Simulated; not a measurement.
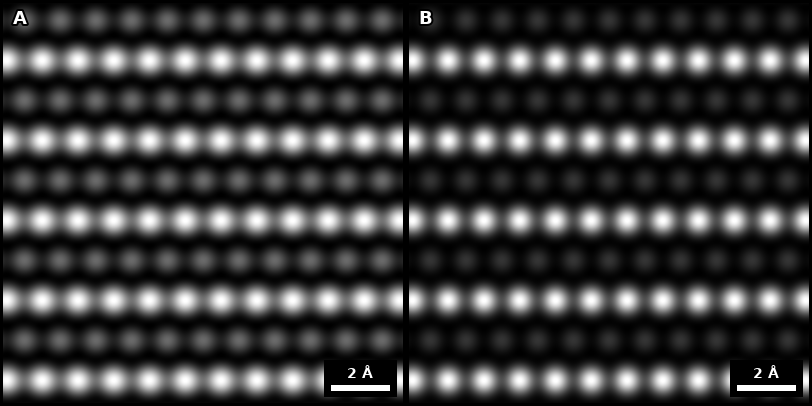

Two simulated images of the same area of SiGe (F-43m, No. 216) along [210], with a probe of 0.79 Å. One is incoherent Z contrast (Z^1.7 per atom), the other the projected potential of neutral atoms blurred by the probe (iDPC-like, thin sample). Brightness is counted from the darkest point of the image. Structure used: the end point of a relaxation with the program, DFT, PBE, plane waves, PAW; the starting structure was generated, so it need not be a known form of this composition.

Question: Which panel is which, and how can one tell?

Answer: B is the Z-contrast image and A the potential image. The columns of 1 Si per repeat reach about 20 % of the brightest peak (1 Ge) in B but about 41 % in A, mainly since the potential grows much more slowly with atomic number.

Time and hardware: the PBE relaxation behind this (2 atoms in its input) took 7.2 s (wall time) on 2 threads (processor not recorded). The program was a development build.
